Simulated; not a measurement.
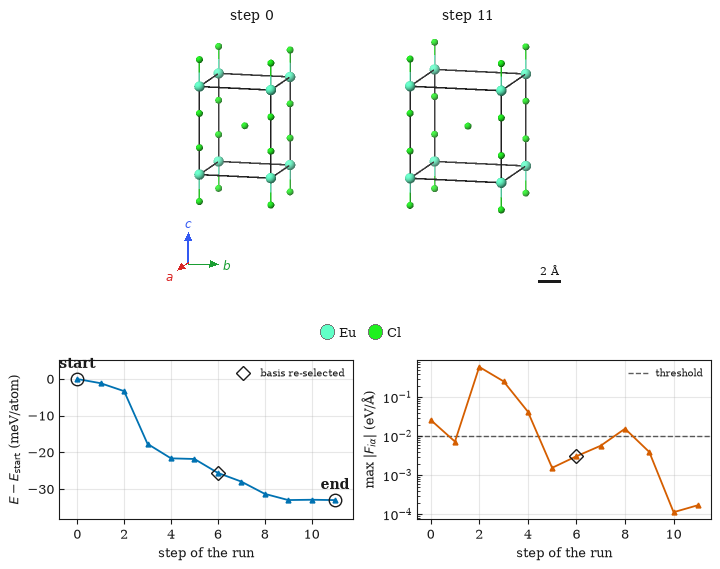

First and last geometry of a relaxation of crystalline EuCl$_{3}$ (a generated structure, set up in P4/mmm), with the history of the run. A ball-and-stick model of the cell of the calculation, seen slightly off an axis.

Computed with DFT PBE, scalar-relativistic, plane waves, PAW.

Input file:
```yaml
crystal:
  lattice:
    - [6.7748249443, 0.0, 0.0]
    - [0.0, 6.7748249443, 0.0]
    - [0.0, 0.0, 8.2051731523]
  atoms:
    - { symbol: Eu, position: [0.0, 0.0, 0.0], spin: 7.17 }
    - { symbol: Cl, position: [0.5, 0.5, 0.5], spin: -0.61 }
    - { symbol: Cl, position: [0.0, 0.0, 0.3056017408] }
    - { symbol: Cl, position: [0.0, 0.0, 0.6943982592] }
basis:
  ecutwfc: 420
kpoints:
  mp_grid: { grid: [8, 8, 6] }
hamiltonian:
  xc: pbe
scf:
  occupations: { method: gaussian, width: 0.1 }
output:
  forces: true
  stress: true
  eigenvalues: true
  populations: true
magnetization:
  spin_polarized: true
relax:
  adjacent_minimum: "off"
  f_tol: 0.01
  max_steps: 80
  cell: { stress_tol: 0.05 }
```

Launched with:
```bash
dft run input.yaml --threads 1 --pin off --max-ram 2560MiB --backend cpu --events-out ev --progress --plain --runs-dir out
```

**What do the curves and the structures tell?**

The run was cut off at its time limit before it had confirmed the relaxation, so the last structure need not be the relaxed one. Over 10 accepted moves (11 points after the start) the energy falls by 33.0 meV per atom. The largest force component goes from 0.026 to 0.00017 eV/Å. The pressure goes from 0.19 to 0.00 GPa. At 1 point the geometry stayed and the basis and grid were re-selected for the new cell (energy shift of 3.8 meV per atom at most each time). The largest moves relative to the cell, 0.090 Å, are those of Cl3 and Cl4. Cl4 goes along +c. Eu stays in place. Cell: a = b 6.775 → 8.649 Å (+27.7 %), c 8.205 → 8.571 Å (+4.5 %). Volume +70.3 %. Among the contacts that change: Eu1–Cl3 2.508 → 2.530 Å. The space group stays P4/mmm (No. 123).

Limits of the set-up: layers or molecules are held without a dispersion correction, so any spacing between them is unreliable; 4f states are treated without a Hubbard U.

The PBE cell relaxation behind this (4 atoms in its input) was stopped at its time limit after 29 min of wall time on one thread of Intel Xeon Platinum 8488C (Sapphire Rapids), with a peak memory of 1.8 GiB. The host was shared with other jobs. The program was a development build.
